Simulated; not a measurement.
## Run report: PbI$_{2}$ (charge +1), single-point calculation

System: PbI$_{2}$ (slab, 12 atoms in the cell, total charge +1).
Method: DFT PBE+D3(BJ), scalar-relativistic, plane waves, PAW.

It belongs to a series of runs on one base structure; here: total charge: 1.

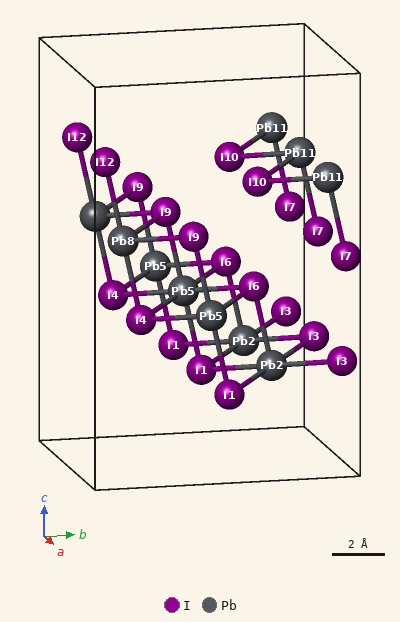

Fig. 1: The structure as given in the input (ball-and-stick view of the 2 × 1 repeat of the cell, with the vacuum cut short, seen slightly off an axis; atoms are numbered from 1 in the order of the input). An atom can appear more than once, as a periodic image.

**Input**
```yaml
crystal:
  lattice:
    - [4.5526238368, 0.0, 0.0]
    - [0.0, 10.5305990622, 0.0]
    - [0.0, 0.0, 23.9309119463]
  atoms:
    - { symbol: I, position: [0.0, 0.5071104701, 0.3134021811] }
    - { symbol: Pb, position: [0.5, 0.7196447849, 0.3362052959] }
    - { symbol: I, position: [0.0, 0.9321790998, 0.3590084107] }
    - { symbol: I, position: [0.5, 0.226755255, 0.4225986505] }
    - { symbol: Pb, position: [0.0, 0.4392895699, 0.4454017653] }
    - { symbol: I, position: [0.5, 0.6518238847, 0.4682048801] }
    - { symbol: I, position: [0.0, 0.9464000399, 0.5317951199] }
    - { symbol: Pb, position: [0.5, 0.1589343548, 0.5545982347] }
    - { symbol: I, position: [0.0, 0.3714686696, 0.5774013495] }
    - { symbol: I, position: [0.5, 0.6660448249, 0.6409915893] }
    - { symbol: Pb, position: [0.0, 0.8785791397, 0.6637947041] }
    - { symbol: I, position: [0.5, 0.0911134545, 0.6865978189] }
total_charge: 1
basis:
  ecutwfc: 420
kpoints:
  mp_grid: { grid: [6, 3, 1] }
hamiltonian:
  xc: pbe
  dispersion: d3bj
scf:
  occupations: { method: gaussian, width: 0.05 }
  max_iter: 61
output:
  forces: true
  stress: true
  eigenvalues: true
efield:
  axis: 3
  dipole_correction: true
  ramp_width: 0.04
```

Run as:
```bash
dft run input.yaml --threads 4 --pin off --max-ram 10240MiB --backend cpu --events-out ev --progress --plain --runs-dir out
```

**What the program printed**
```
Error: efield: with total_charge ≠ 0 without external_charges — the saw-weighted dipole of a charged cell depends on the ramp position (the isolated-slab reference a dipole correction restores does not exist for a charged slab), so the field energy is ill-defined under the jellium convention; neutralise the cell or drop the efield: block, which crystal.periodic lets a charged slab do
```

**What the run reported**

```json
{"quantity": "outcome", "value": "refused by the program"}
{"quantity": "hardware", "value": "4 threads of AMD EPYC (Zen 5), 16 GiB of memory available, shared host"}
```

The program refused the input: “efield: with total_charge ≠ 0 without external_charges — the saw-weighted dipole of a charged cell depends on the ramp position (the isolated-slab reference a dipole correction restores does not exist for a charged slab), so the field energy is ill-defined under the jellium convention …”

The PBE+D3(BJ) single point behind this (12 atoms in its input) lasted 0.02 s of wall time on 4 threads of AMD EPYC 9R45 (Zen 5). The machine was shared, so the time is rough. The program was a development build.
